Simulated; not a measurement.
System: LaS, space group Fm-3m (No. 225) (cell built by us, not taken from a database).

Starting cell:
```
CELL_PARAMETERS angstrom
0.00000 2.99637 2.99637
2.99637 0.00000 2.99637
2.99637 2.99637 0.00000
ATOMIC_POSITIONS crystal
La 0.50000 0.50000 0.50000
S 0.00000 0.00000 0.00000
```

How it was computed, with an electronic-structure code: plane-wave density functional theory, PAW datasets, Gaussian smearing 0.05 eV: equation of state, the given zero-pressure cell scaled in volume with shape and atoms relaxed (as far as symmetry leaves them free). Level: BLYP, no spin polarisation. The state reached is without moments.

- exact exchange fraction: 0
- fraction rule: fixed
- exchange screening: 0 1/Å
- wave cutoff: 420 eV
- k mesh: 8×8×8

V(given) is 26.90 Å³/atom.

Predict the energy above the given cell and pressure against V/V(given). The V/V(given) takes the values 0.96, 0.98, 1.00, 1.02, 1.04.

The energy above the given cell is 10.06 meV/atom at V/V(given) 0.96 and 8.85 meV/atom at 1.04; the lowest computed point is at V/V(given) 1.00 (0.00 meV/atom). The pressure falls from 3.13 GPa at V/V(given) 0.96 to −2.53 GPa at 1.04, and changes sign near 1.00. The bulk modulus is 70.2 GPa. The bulk modulus pressure slope is 4.6. The gap on the k mesh is 0 eV.

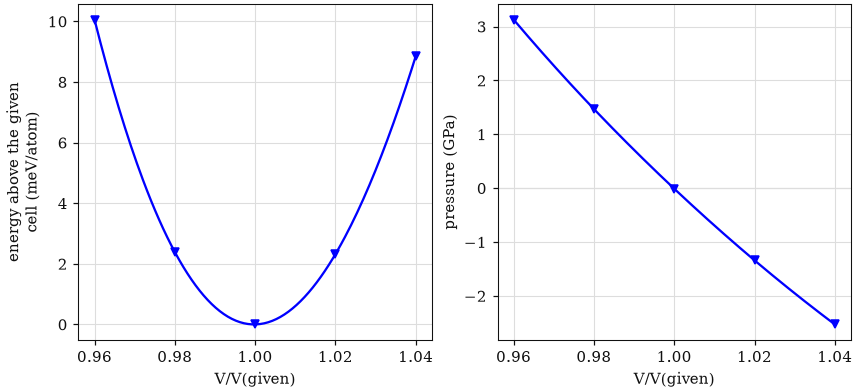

Limits of the calculation: no spin-orbit coupling, which matters for these elements.

Cost: 5 of the runs behind this (BLYP single point; inputs of 2 atoms) took 0.48 to 0.98 s of wall time each (median 0.49 s), on 4 threads of Arm Neoverse V2. Launch command: `dft run input.yaml --threads 4 --pin off --max-ram 6144MiB --backend cpu --events-out ev --progress --plain --runs-dir out`. The hosts were shared, so the times are rough. The program was a development build.
